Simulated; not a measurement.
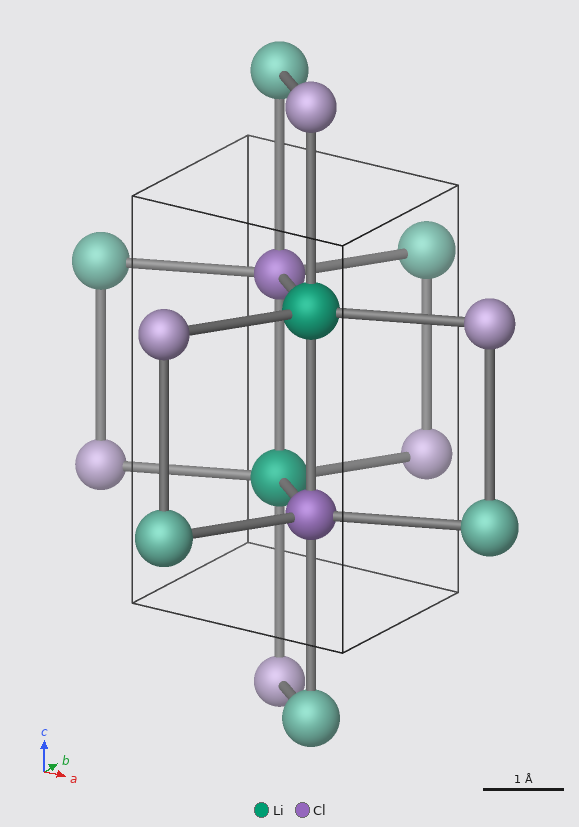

The image is a ball-and-stick drawing of a crystal, viewed slightly off an axis. One conventional unit cell is framed, with atoms on its boundary repeated. The first bonded neighbours in the surrounding cells are also shown, in fainter colours.

LiCl, space group P6_3/mmc (No. 194), a = 4.162 Å, b = 4.162 Å, c = 5.233 Å, α = 90.00°, β = 90.00°, γ = 120.00°. The cell started as a structure type filled with these elements by a generator (whether the compound takes this form wasn't checked). Earlier steps of the study may have refined or changed the cell and positions. The program was used for an electronic-structure calculation on it.

This one geometry was computed with an electronic-structure code (DFT, plane waves, PAW) at six levels of theory: LDA, PBE, r2SCANh, dielectric-dependent PBE0 (fraction 1/eps_inf of PBE), r2SCAN and r2SCAN0. It was relaxed beforehand with r2SCAN.

### Which level gives the highest pressure at this volume, and what does that say about its equilibrium volume?

Highest: PBE (0.6 GPa), which points to the largest equilibrium volume. Lowest, with the smallest volume: LDA (-2.2 GPa). Levels within 0.5 GPa of each other can't be told apart.

### How does the band gap change with the level of theory?

LDA: a gap of 5.24 eV, direct; PBE: a gap of 5.65 eV, direct; r2SCAN: a gap of 6.30 eV, direct; r2SCANh: a gap of 6.98 eV, direct; r2SCAN0: a gap of 8.01 eV, direct; dielectric-dependent PBE0 (fraction 1/eps_inf of PBE): a gap of 8.80 eV, direct.

### Collect the results in a table.

| level | cutoff (eV) | k-mesh of the run's cell | gap (eV) | pressure (GPa) |
| --- | --- | --- | --- | --- |
| LDA | 420 | 12×12×6 | 5.24 | -2.2 |
| PBE | 420 | 12×12×6 | 5.65 | 0.6 |
| r2SCANh | 500 | 6×6×4 | 6.98 | -0.1 |
| dielectric-dependent PBE0 (fraction 1/eps_inf of PBE) | 420 | 6×6×4 | 8.80 | -0.2 |
| r2SCAN | 500 | 12×12×6 | 6.30 | 0.0 |
| r2SCAN0 | 500 | 6×6×4 | 8.01 | -0.3 |

Gaps are taken on the k-mesh, the band path or extra points of each run.

Run times: 6 timed runs behind this (inputs of 4 atoms) took 4.5 s to 2.1 min of wall time each (median 56 s), on 2 threads (processor not recorded). For example: LDA single point, 4.5 s; PBE band structure, 5.9 s; r2SCAN single point, 8.9 s; r2SCAN0 single point, 1.7 min; r2SCANh single point, 2.1 min. The times give a sense of scale, and aren't a controlled comparison. The program was a development build.
